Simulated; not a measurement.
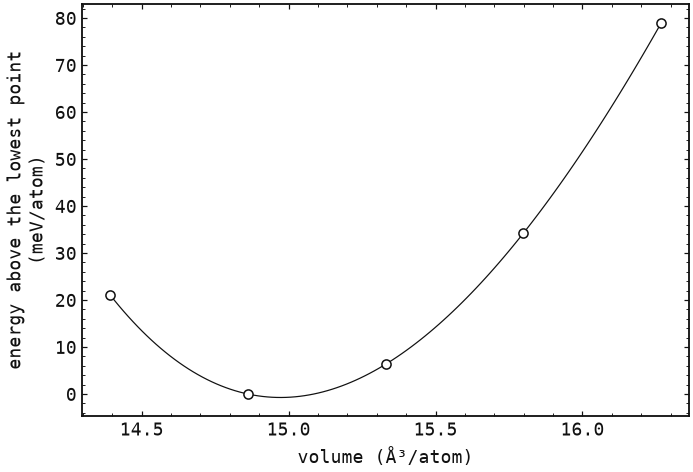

Plotted: energy above the lowest point against volume.

How it was computed, with a development build: equation of state of a cubic crystal from periodic Kohn-Sham density functional theory without spin, third-order Birch-Murnaghan fit to the free energies; pressure corrected for the finite basis. Level: HSE06.

**For which of these solids was it computed?**
A. LaN, Fm-3m (No. 225)
B. ZnSe, F-43m (No. 216)
C. Pt, Fm-3m (No. 225)

C, Pt: energy above the lowest point from 0.0 meV/atom to 79.0 meV/atom, V0 14.97 Å³/atom, B0 282 GPa. The others give: LaN, energy above the lowest point from 0.0 meV/atom to 36.2 meV/atom, V0 18.51 Å³/atom, B0 135 GPa; ZnSe, energy above the lowest point from 0.0 meV/atom to 21.5 meV/atom, V0 23.26 Å³/atom, B0 62 GPa.

For LaN, limits of the calculation: coarse k-mesh, values are not converged in k.

For Pt, limits of the calculation: coarse k-mesh, values are not converged in k; pseudopotentials made with PBE, not this functional.

For ZnSe, limits of the calculation: modest k-mesh, values are not fully converged in k.
